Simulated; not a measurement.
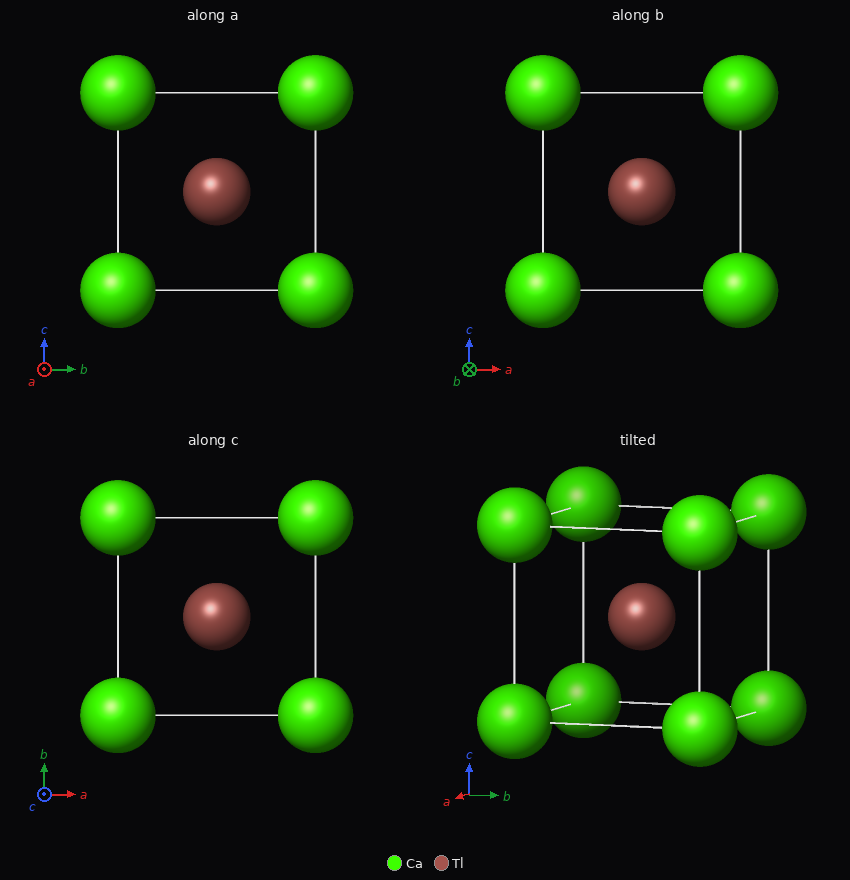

The image is a spheres-only drawing of a crystal, viewed along the a axis, along the b axis, along the c axis and slightly off an axis. One conventional unit cell is framed, with atoms on its boundary repeated.

Lattice parameters: a = 3.903 Å, b = 3.903 Å, c = 3.903 Å, α = 90.00°, β = 90.00°, γ = 90.00°.

### Record the structure as a table of Wyckoff sites.

Space group Pm-3m (No. 221).
```csv
atom,site,x,y,z
Ca,1a,0.0000,0.0000,0.0000
Tl,1b,0.5000,0.5000,0.5000
```

The structure comes from a structure type known for this compound. The cell was then set to another volume. It was the input of a calculation with the program.

The PBE single point behind this (2 atoms in its input) needed 0.45 s on 8 threads of Arm Neoverse V2, with a peak memory of 0.38 GiB. The host was shared with other jobs. The program was a development build.
